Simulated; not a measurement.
Input of the run:

```
crystal:
  lattice:
    - [3.1066937604, 0.0, 0.0]
    - [-1.5533468802, 2.6904757183, 0.0]
    - [0.0, 0.0, 4.978591549]
  atoms:
    - { symbol: Al, position: [0.3333333333, 0.6666666667, -0.0032954727] }
    - { symbol: Al, position: [0.6666666667, 0.3333333333, 0.4967045273] }
    - { symbol: "N", position: [0.3333333333, 0.6666666667, 0.3782954727] }
    - { symbol: "N", position: [0.6666666667, 0.3333333333, 0.8782954727] }
kpoints:
  mp_grid: { grid: [12, 12, 6] }
  band_path:
    path:
      - [[0.0, 0.0, 0.0], [0.5, 0.0, 0.0], [0.333333333333, 0.333333333333, 0.0], [0.0, 0.0, 0.0], [0.0, 0.0, 0.5], [0.5, 0.0, 0.5], [0.333333333333, 0.333333333333, 0.5], [0.0, 0.0, 0.5]]
      - [[0.5, 0.0, 0.5], [0.5, 0.0, 0.0]]
      - [[0.333333333333, 0.333333333333, 0.5], [0.333333333333, 0.333333333333, 0.0]]
    npoints: 10
hamiltonian:
  xc: pbe
scf:
  occupations: { method: fermi_dirac, width: 0.02 }
  n_extra_bands: 5
output:
  forces: true
  stress: true
  eigenvalues: true
```

System: wurtzite AlN, space group P6_3mc (No. 186), 4 atoms in the cell, relaxed with r2SCAN.

Computed with an electronic-structure code: PBE, built-in PAW set, no spin polarisation, no spin-orbit coupling, 12×12×6 k mesh, 420 eV cutoff, Fermi-Dirac smearing of 0.02 eV.

What does the calculation give for the electronic structure? The path is Γ–M–K–Γ–A–L–H–A|L–M|H–K.

The bands leave a gap. The gap along this path is 4.23 eV and direct: both edges lie at Γ. The top valence level at Γ is a single band, not degenerate (spin aside). The top valence band spans 2.4 eV and the lowest conduction band 3.2 eV. The direct gaps are 6.69 eV at L, 4.23 eV at Γ and 7.44 eV at K.

LDA, GGA and most meta-GGA functionals understate gaps. The cell is at 5 GPa in this functional.

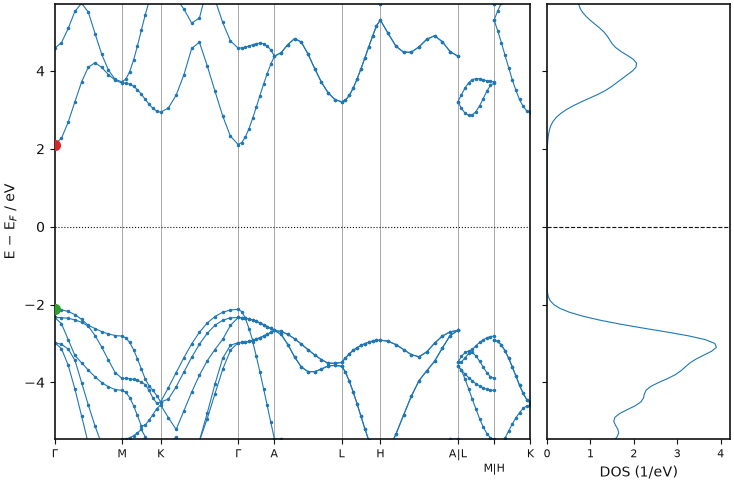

Band structure and density of states. Energies are counted from the Fermi level. The DOS curve is built from the levels of the k mesh with Gaussians 0.55 eV wide, which also blur the band edges; ripples of that width can come from the mesh.

Run time: the PBE band structure behind this (4 atoms in its input) took 2.7 s of wall time on 2 threads (processor not recorded). Launch command: `dft run input.yaml --threads 2 --pin off --max-ram 2211MiB --backend cpu --events-out ev --progress --plain --runs-dir out`. The program was a development build.
